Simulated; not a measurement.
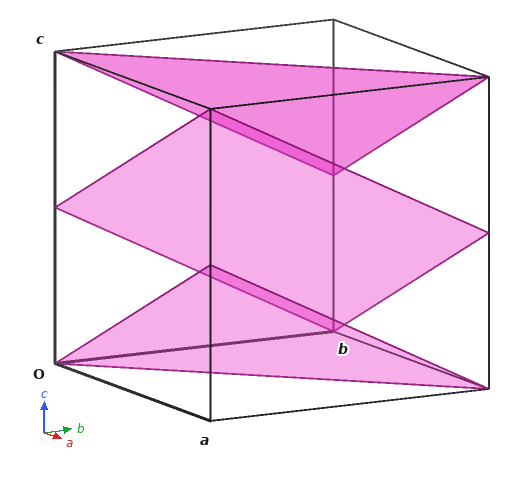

Every member of one family of equally spaced planes, hx + ky + lz = a whole number, that cuts the unit cell is shaded (one member passes through the origin O). Crystal: BaS, coordinates from a relaxation with DFT, PBEsol, plane waves, PAW. Symmetry computed with spglib at a tolerance of 0.002 Å; standard conventional cell.

a = 6.935 Å, b = 6.935 Å, c = 6.935 Å, α = 90.00°, β = 90.00°, γ = 90.00°.

### Index the planes.

(1 −1 −2); the opposite sign names the same planes. The member next to the origin meets the axes a at 1, b at −1, c at −1/2.

### What is the spacing?

d = 2.831 Å.

The PBEsol relaxation behind this (2 atoms in its input) took 3.5 s of wall time on 2 threads of AMD EPYC 7R13 (Zen 3), with a peak memory of 0.57 GiB. The host was shared, and the program was a development build.
